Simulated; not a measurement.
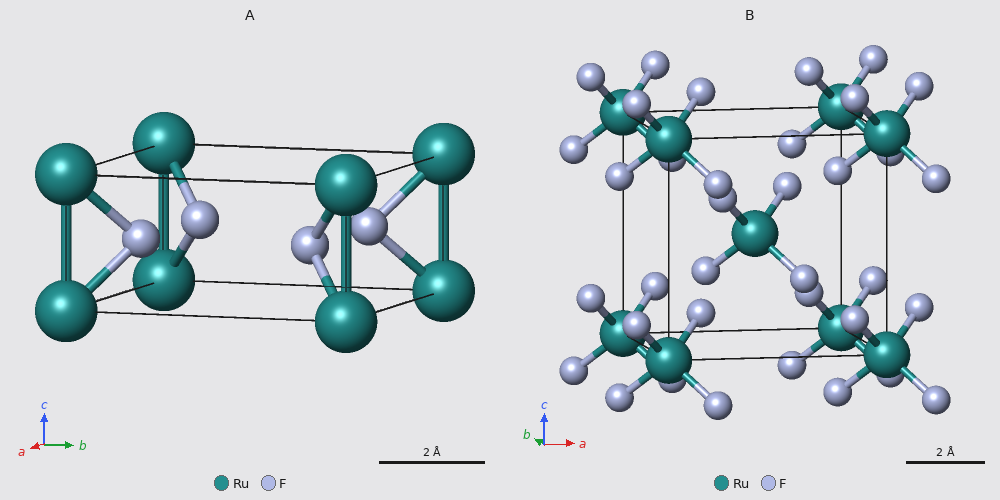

Two structures of RuF4, each relaxed to rest (conventional cells in solid outline, small ones repeated, not to one scale). Method: DFT PBE, scalar-relativistic, plane waves, PAW, without spin polarisation.

Characterise the two forms.

Answer. A: 5 atoms a cell on a primitive tetragonal lattice, P4/mmm. B: 10 atoms a cell on a body-centred cubic lattice, I-43m.

A or B: which is lower in energy?

Answer. B is lower, by 31 meV/atom at this level of theory (energies at zero smearing). Volumes: A 17.0, B 18.7 Å³/atom.

One or both may be structure types tried for this composition rather than known phases.

Timing: of two timed runs behind this (PBE cell relaxation), the shorter took 43 s of wall time and the longer 3.1 min, on one thread of Intel Xeon 6975P-C (Granite Rapids). Shared hosts; development build.
